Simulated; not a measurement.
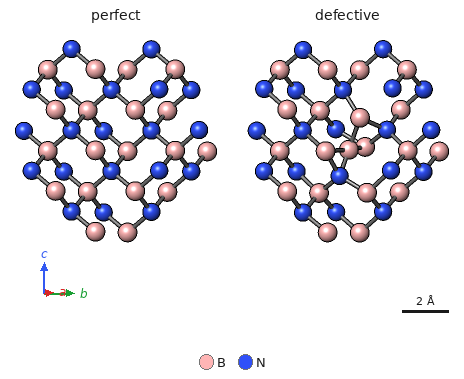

Left: perfect BN. Right: the same region with one point defect, after relaxing the atoms in a supercell of 64 sites. A ball-and-stick model of the atoms within 4.6 Å of one point, in a slice 3.4 Å thick across the line of sight, seen from a free direction.

The calculation used DFT, PBEsol, PAW, plane waves. Set-up: plane-wave cutoff 420 eV; k-point mesh 1 × 1 × 1; mesh shifted by (0.25, 0.25, 0.25); no spin polarisation. Fermi-Dirac smearing of 0.01 eV. A uniform background neutralises the charged cell. The axes drawn are those of the host's conventional cell.

Which defect is it?

An extra boron atom is put between the host's atoms (an interstitial).

The charge state of the cell is −1.

What does the relaxation do around it?

The B atom starts at a place that has, in the undisturbed host, about 4 B at 1.56 Å, 6 N at 1.80 to 1.81 Å around it and ends with 1 N at 1.36 Å, 1 B at 1.44 Å. Of the host's atoms, a boron atom moves furthest from its site, by 0.54 Å. The B atom itself moves about 0.91 Å from where it was put, the exact value depending on how a shift of the host is counted.

Limits of the set-up: the periodic images lie only 7.2 Å apart, so the values are limited by the cell's size; the cell is charged, on a uniform background, and energies carry no finite-size correction.

Time and hardware: the PBEsol relaxation behind this (65 atoms in its input) needed 50 s on 7 threads of Arm Neoverse V2. Launch command: `dft run in.yaml --threads 7 --pin off --max-ram 13300MiB --runs-dir r --events-out ev --progress --plain`. The machine was shared, and the program was a development build.
